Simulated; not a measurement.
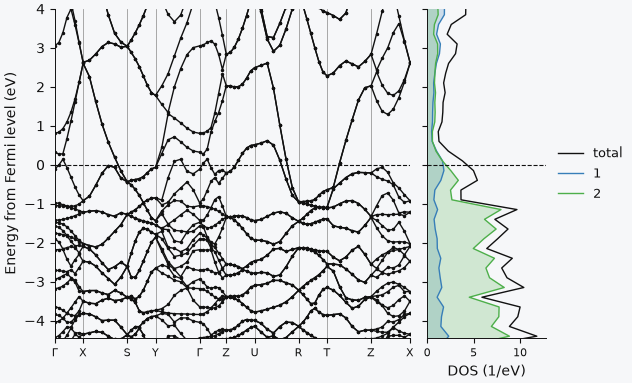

Band structure and density of states. Energies are counted from the Fermi level. The path runs straight from each named point to the next. The partial curves are projected on Löwdin-orthogonalised atomic shells.

The material is SiRh, space group Pnma (No. 62), 8 atoms in the cell; a = 5.79 Å, b = 5.46 Å, c = 3.51 Å, α = 90.00°, β = 90.00°, γ = 90.00°.

DFT with r2SCAN, PAW plane waves, no spin polarisation, 6×6×10 k mesh, 500 eV cutoff, Fermi-Dirac smearing of 0.1 eV.

> Assign each number in the legend. The candidates: Rh 4d, Si 3p.

1 is Si 3p; 2 is Rh 4d.

> Does this material conduct, going by its bands?

A metal: 4 bands cross the Fermi level along this path.

The structure was built from a prototype or by substitution, so it need not be a known phase. The atoms aren't at rest in this cell (largest force 0.9 eV/Å), so the relaxed material can differ.

Run time: the run behind this (8 atoms in its input) needed 3.3 min of wall time on one thread of Intel Xeon Platinum 8488C (Sapphire Rapids). The host was shared with other jobs. The program was a development build.
